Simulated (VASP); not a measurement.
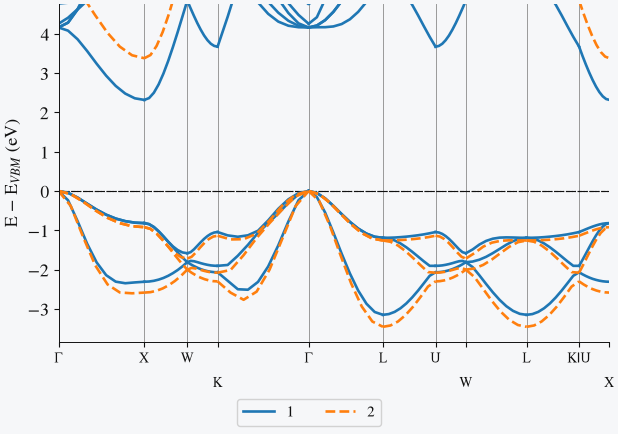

Band structures of rocksalt CaS, space group Fm-3m (No. 225), 2 atoms in the primitive cell (cubic a = 5.663 Å), by two methods on the same cell. Each is counted from its own valence-band top.

Which curve is which? The methods: PBE, HSE06.

Answer. 1 is PBE; 2 is HSE06. PBE gives a gap of 2.32 eV along the path and HSE06 gives a gap of 3.38 eV along the path.

Settings. PBE: PBE with D4 dispersion, VASP PAW PBE potentials, release 64 (Ca_sv, S), no spin polarisation, no spin-orbit coupling, 8×8×8 k mesh, 550 eV cutoff, Gaussian smearing of 0.02 eV (VASP). HSE06: VASP PAW PBE potentials, release 64 (Ca_sv, S), no spin polarisation, no spin-orbit coupling, 6×6×6 k mesh, 520 eV cutoff, Gaussian smearing of 0.02 eV (VASP).

HSE06: the PAW data sets were made with another functional. HSE06: the k mesh is thin for exact exchange. LDA, GGA and most meta-GGA functionals understate gaps.

Wall times with 2 atoms in the input: PBE+D4 band structure, 15 s; HSE06 band structure, 23 min. They ran on 4 MPI ranks of Intel Xeon Platinum 8559C (Emerald Rapids). The times give a sense of scale, and aren't a controlled comparison. The hosts were shared with other jobs, which can slow a run.
